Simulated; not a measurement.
## Band-structure calculation, with input and output: SrO

The run: band-structure calculation of SrO (I-4m2, 2 atoms in the cell). Method and program: DFT, PBE, plane waves, PAW, no spin polarisation.

The structure was built on a prototype by a generator. The geometry comes from this level: r2SCAN (a point of a series of strains). It belongs to a series of runs on one base structure; here: epitaxial_xy strain -5.0%.

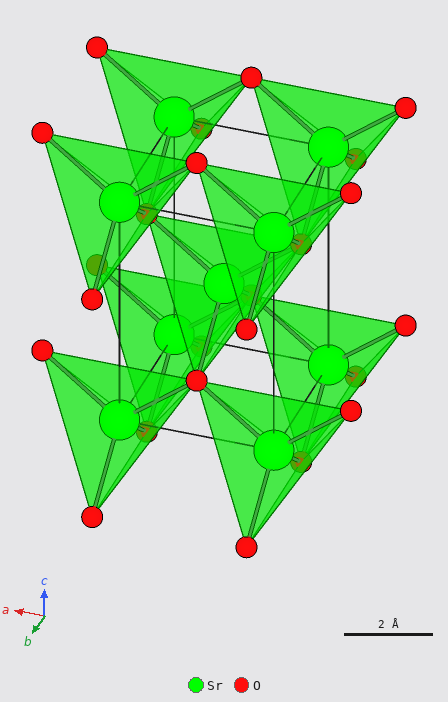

The input geometry (polyhedral view of the cell 2 times as large as that of the calculation, set on its symmetry axes, seen at an oblique angle; polyhedra are completed across the faces of the cell).

The input
```yaml
crystal:
  lattice:
    - [0.0, 2.6529457192, 2.9935933849]
    - [2.6529457192, 0.0, 2.9935933849]
    - [2.6529457192, 2.6529457192, 0.0]
  atoms:
    - { symbol: Sr, position: [0.0, 0.0, 0.0] }
    - { symbol: O, position: [0.25, 0.25, 0.25] }
kpoints:
  mp_grid: { grid: [8, 8, 8] }
  band_path:
    path:
      - [0.0, 0.0, 0.0]
      - [-0.5, -0.5, 0.0]
      - [-0.375, -0.375, 0.25]
      - [-0.375, 0.0, 0.375]
      - [0.0, 0.0, 0.5]
      - [-0.5, -0.25, 0.25]
    npoints: 1
hamiltonian:
  xc: pbe
scf:
  occupations: { method: fermi_dirac, width: 0.02 }
  n_extra_bands: 4
output:
  forces: true
  stress: true
  eigenvalues: true
```

Machine: 4 threads of an Arm (aarch64) CPU, shared host.

Command:
```bash
dft run input.yaml --threads 4 --pin off --max-ram 3686MiB --backend cpu --events-out ev --progress --plain --runs-dir out
```

Output
```
scf.n_extra_bands = 4 over 8 filled bands (N_el = 16.0): the run solves 12 bands
Engine: dft, aarch64-unknown-linux-gnu
Pseudopotentials: kind: paw
Pseudopotential: Sr, paw, valence charge 10, recommended cutoff 420 eV (normal), Sr.paw
Pseudopotential: O, paw, valence charge 6, recommended cutoff 420 eV (normal), O.paw
Functional definition: PBE
  parameter kappa = 0.804
  parameter beta = 0.06672455060314922
  exchange = pbe_x(kappa = kappa, mu = beta*pi^2/3)
  correlation = pbe_c(beta = beta)
Crystal: 2 atoms, lattice volume = 42.139 Å³
Basis set: ecut = 420 eV, 815 PW (Γ), exchange–correlation on 54×54×54 points (8 copies of the dense FFT grid, shifted against one another)
Bands: 12, of which v1, the nominal top of the filled ones, is band 8 counted from 1 (7 counted from 0)
Symmetry: 8 space group operations
Space group: I-4m2 (ITA 119), of the structure as read, at distance tolerance 3.5e-5 Å
k-points: 59 of 512 (time reversal used)
Non-local potential: Sr, projectors of the file, l = 0: 3, l = 1: 2, l = 2: 2
Non-local potential: O, projectors of the file, l = 0: 2, l = 1: 2, l = 2: 1
PAW form: soft (Blöchl's): semilocal exchange-correlation on the pseudo side does not see the compensation charge
PAW one-centre angular grid: Sr, 110 points (default); XC on 64 Gauss nodes
PAW one-centre angular grid: O, 110 points (default); XC on 64 Gauss nodes
Initial density: superposition of atomic densities (neutral atoms: chi_scale 0, normalization atom), corrected by the library's trained network
Initial wavefunctions: pseudopotential atomic-orbital guess
Functional: x = pbe(κ = 0.804, μ = 0.2195149727645171), c = pbe(β = 0.06672455060314922)
SCF iter   1: F=—  HF=-4114.299313 eV  |F-HF|=—  |Δ(HF+E_count)|=         —  Δρ=1.65e-3  dr2=1.41e-3  ethr=1.77e-3  ⟨swp⟩=9.4  Hψ=5991  notcnv=0
preconditioner: auto → none  [insulator: Δε(μ)=2.552 eV  Ē_g=15.563 eV  σ=0.020 eV  W_gap=1.00  n_scr=10 (ndim 8)  ℏωp=21.4 eV  f_vac=0.070  D(μ)=0.00/eV (n_scr^D=0)  ε∞_Penn≈2.9]
SCF iter   2: F=—  HF=-4114.300816 eV  |F-HF|=—  |Δ(HF+E_count)|=   1.50e-3  Δρ=2.21e-3  dr2=1.69e-3  ethr=8.84e-6  ⟨swp⟩=2.9  Hψ=1888  notcnv=0
SCF iter   3: F=—  HF=-4114.300553 eV  |F-HF|=—  |Δ(HF+E_count)|=   2.62e-4  Δρ=3.68e-4  dr2=3.57e-5  ethr=8.84e-6  ⟨swp⟩=2.0  Hψ=1044  notcnv=0
SCF iter   4: F=—  HF=-4114.300716 eV  |F-HF|=—  |Δ(HF+E_count)|=   1.62e-4  Δρ=1.04e-4  dr2=6.36e-6  ethr=2.23e-7  ⟨swp⟩=2.0  Hψ=1247  notcnv=0
SCF iter   5: F=—  HF=-4114.300716 eV  |F-HF|=—  |Δ(HF+E_count)|=   1.71e-7  Δρ=2.35e-5  dr2=2.28e-7  ethr=3.98e-8  ⟨swp⟩=2.1  Hψ=903  notcnv=0
SCF iter   6: F=-4114.300716 eV  HF=-4114.300716 eV  |F-HF|=6.86e-10  |Δ(HF+E_count)|=   6.71e-8  Δρ=6.95e-6  dr2=1.79e-8  ethr=6.25e-10  ⟨swp⟩=6.8  Hψ=3631  notcnv=0
SCF 1 converged in 6 iterations: F = -4114.300716 eV  dr2 = 1.79e-8
  greatest PAW one-centre occupation: 0.987 electrons in one spin orbital (limit 2), on the Sr atom at site 0 (counted from 0), in its partial waves of l = 0
```

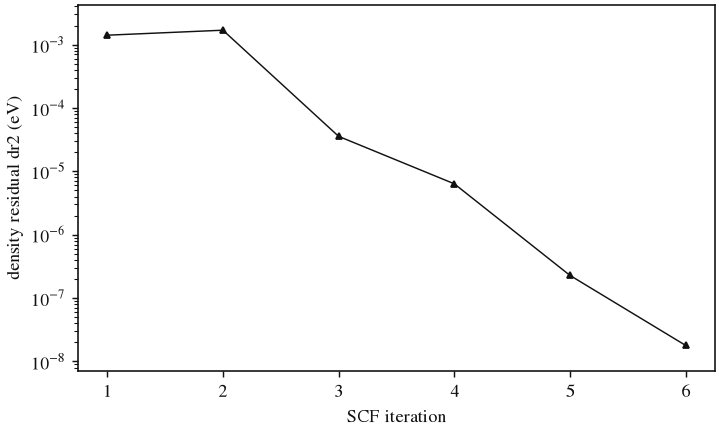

Convergence of the self-consistent field: density residual dr2 against the SCF iteration. The residual falls almost steadily, with no more than small rises.

```
NSCF: frozen V_eff on 6 k-points
SCF converged after 6 iterations
Free energy (F): -4114.300716 eV
Harris-Foulkes:  -4114.300716 eV  (|F-HF|=6.86e-10)
Internal energy: -4114.300716 eV  (E = F + TS)
E sigma→0 (E₀):  -4114.300716 eV
Fermi energy:    6.855912 eV
--- Per-component energies (eV) ---
  E_band       = -94.067055
  E_kinetic    = 423.218949
  E_local      = -1059.611270  (includes V_loc(G=0)·N_el)
  E_nonlocal   = 250.143670
  E_hartree    = 313.472444
  E_xc         = -249.166326
  E_vxc        = -258.864034  (∫ρ·V_xc dr)
  E_paw        = -2852.398918  (= ΣΔE_a)
  E_vpaw       = -75.900519  (= ΣTr[D̂ρ^β])
  E_aug_tail   = 0.002395  (compensation charges beyond the density's cutoff)
  E_ewald      = -939.961660
  E_smearing   = -0.000000  (= −TS)
  E_closure    = 0.000000  (closes the sum)
  Σ components = -4114.300716   (vs F -4114.300716, Δ=0.00e0)
--- Forces (eV/Å), atoms counted from 1 ---
  atom   1  Sr     0.00000000     0.00000000    -0.00000000
  atom   2  O     -0.00000000    -0.00000000    -0.00000000
  max |Σ_I F_I| component: 1.67e-16 eV/Å
--- Stress (GPa, compression-positive) ---
        3.476775       0.000000       0.000000
       -0.000000       3.476775       0.000000
        0.000000       0.000000       0.916656
  P = ⅓ Tr σ = 2.6234 GPa (26.234 kbar)
--- Band table (eV; the first three rows and the last of 59) ---
  k-point 0: bands = ["-26.5918", "-9.3027", "-8.4672", "-8.4672", "-8.4576", "4.5896", "4.6838", "4.6838", "8.1019", "12.9328", "14.0471", "14.3380"]
  k-point 1: bands = ["-26.5813", "-9.6408", "-8.4850", "-8.4748", "-8.1620", "4.5061", "4.7026", "4.7445", "8.6278", "12.7055", "13.8994", "14.3124"]
  k-point 2: bands = ["-26.5560", "-10.1347", "-8.5406", "-8.4930", "-7.7666", "4.4436", "4.8053", "4.8858", "9.7101", "12.5926", "13.4302", "14.0344"]
  k-point 58: bands = ["-26.5170", "-10.9000", "-8.6485", "-8.6485", "-6.8774", "4.0193", "5.5625", "5.5625", "9.9006", "11.0328", "15.4183", "15.6286"]
```

File bands.tsv
```
# k_distance	band_0	band_1	band_2	band_3	band_4	band_5	band_6	band_7	band_8	band_9	band_10	band_11
# fermi_ev = 6.855912
# lock_threshold_ev = 1e-6
# [0, 0, 0] at k_distance = 0.000000
# [-0.5, -0.5, 0] at k_distance = 1.049439
# [-0.375, -0.375, 0.25] at k_distance = 1.468113
# [-0.375, 0, 0.375] at k_distance = 2.180190
# [0, 0, 0.5] at k_distance = 2.892267
# [-0.5, -0.25, 0.25] at k_distance = 3.683410
# levels_relative_to = fermi_ev
# free_energy_ev = -4114.300716
# largest_residual_norms_ev = 4.083e-4 1.685e-3 1.182e-3 1.203e-3 1.506e-3 1.525e-3 2.002e-3 1.421e-3 1.382e-3 1.632e-3 2.064e-3 1.532e-3
0.000000	-33.447703	-16.158636	-15.323121	-15.323121	-15.313493	-2.266311	-2.172130	-2.172130	1.245969	6.076879	7.191200	7.482101
1.049439	-33.372916	-17.755938	-15.504389	-15.504389	-13.733264	-2.836597	-1.293443	-1.293443	3.044651	4.176880	8.562377	8.772714
1.468113	-33.366515	-17.662555	-15.708234	-15.458621	-13.765637	-2.436168	-1.548123	-1.441239	3.248482	4.467868	7.139507	8.435276
2.180190	-33.347816	-17.564403	-15.747463	-15.530293	-13.979785	-2.443315	-1.607579	-1.543046	3.379458	4.653047	6.958927	8.948816
2.892267	-33.375669	-17.472493	-15.473305	-15.374262	-14.300148	-2.105942	-1.994756	-1.785957	4.040611	5.862511	6.254491	6.538972
3.683410	-33.357124	-17.619867	-15.680930	-15.618207	-13.781731	-2.092021	-1.993257	-1.300792	3.297096	4.363960	7.105479	8.262252
```

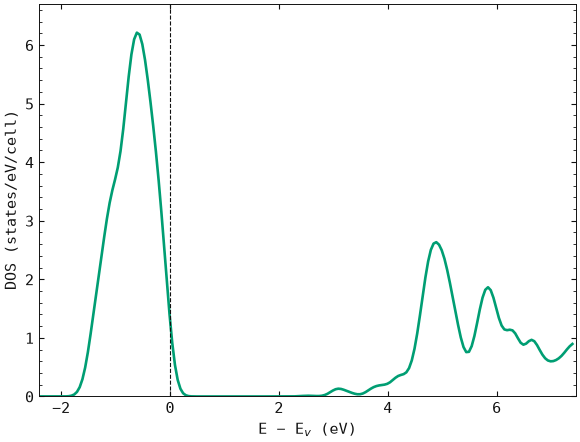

Density of states (the curve is built from the levels of the k mesh with Gaussians 0.3 eV wide, which also blur the band edges), with energies from the valence-band top. There is a gap of 2.54 eV on the k-point mesh. Small ripples come from the finite k-point mesh.

Results in brief

| quantity | value |
| --- | --- |
| outcome | converged |
| space group (tolerance 0.01 Å) | I-4m2 (119) |
| electrons treated | 16 |
| free energy | −4114.3007 eV |
| Fermi energy | 6.856 eV |
| gap on the k-point mesh | 2.54 eV |
| pressure | 2.62 GPa |
| largest force (length of the vector) | under 0.001 eV/Å |
| wall time | 1.1 s (CPU time 3.7 s) |
| peak memory | 0.32 GiB |
